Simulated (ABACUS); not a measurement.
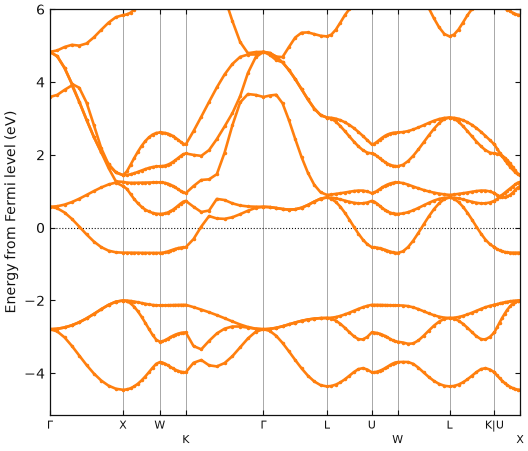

Band structure. Energies are counted from the Fermi level.

**What lattice type does the k path imply?**

A face-centred cubic lattice: the path Γ–X–W–K–Γ–L–U–W–L–K|U–X runs through the special points of its Brillouin zone.

Input of the run:

INPUT:
```
INPUT_PARAMETERS
suffix              TiP
calculation         nscf
basis_type          pw
pseudo_dir          ./
symmetry            -1
dft_functional      MGGA_X_TPSS+MGGA_C_TPSS
ecutwfc             84.0
pseudo_rcut         7
nspin               1
nbands              19
ks_solver           dav
smearing_method     fd
smearing_sigma      0.00367493
scf_thr             1e-08
scf_nmax            100
mixing_type         broyden
mixing_beta         0.7
mixing_tau          1
init_chg            file
pw_diag_thr         1e-07
out_band            1
kpar                4
```

STRU:
```
ATOMIC_SPECIES
Ti 47.8670 Ti_ONCV_PBE-1.2.upf
P 30.9738 P_ONCV_PBE-1.2.upf

LATTICE_CONSTANT
7.4169235160

LATTICE_VECTORS
0.0000000000 0.7071067812 0.7071067812
0.7071067812 0.0000000000 0.7071067812
0.7071067812 0.7071067812 0.0000000000

ATOMIC_POSITIONS
Cartesian

Ti
0.0
1
0.7071067812 0.7071067812 0.7071067812 1 1 1

P
0.0
1
0.3535533906 0.3535533906 0.3535533906 1 1 1
```

KPT:
```
K_POINTS
12
Line
0.00000000 0.00000000 0.00000000 10 // G
0.50000000 0.00000000 0.50000000 10 // X
0.50000000 0.25000000 0.75000000 10 // W
0.37500000 0.37500000 0.75000000 10 // K
0.00000000 0.00000000 0.00000000 10 // G
0.50000000 0.50000000 0.50000000 10 // L
0.62500000 0.25000000 0.62500000 10 // U
0.50000000 0.25000000 0.75000000 10 // W
0.50000000 0.50000000 0.50000000 10 // L
0.37500000 0.37500000 0.75000000 1 // K
0.62500000 0.25000000 0.62500000 10 // U
0.50000000 0.00000000 0.50000000 1 // X
```

System: zincblende TiP, space group F-43m (No. 216), 2 atoms in the primitive cell.

Method: TPSS, SG15 ONCV 1.2 PBE, no spin polarisation, no spin-orbit coupling, 1143 eV cutoff, Fermi-Dirac smearing of 0.05 eV (ABACUS).

**Is there a gap at the Fermi level?**

A metal: 1 band crosses the Fermi level along this path.

**Which levels at Γ lie nearest to the Fermi level?**

At Γ the nearest levels lie 2.79 eV below and 0.57 eV above the Fermi level.

The density is read from an earlier self-consistent run, whose mesh may be coarse. The potentials were made for another functional. The cell was built by a generator and needn't be a form met in nature. Bands are joined in order of energy, so crossings between the computed points show as kinks or gaps.

Timing: a run of the ABACUS calculation behind this (2 atoms in its input, one SCF iteration) took 97 s (wall time) on 4 MPI ranks of AMD EPYC 7571. The command was `OMP_NUM_THREADS=1 mpirun -np 4 abacus > log`. The host was shared with other jobs, which can slow a run.
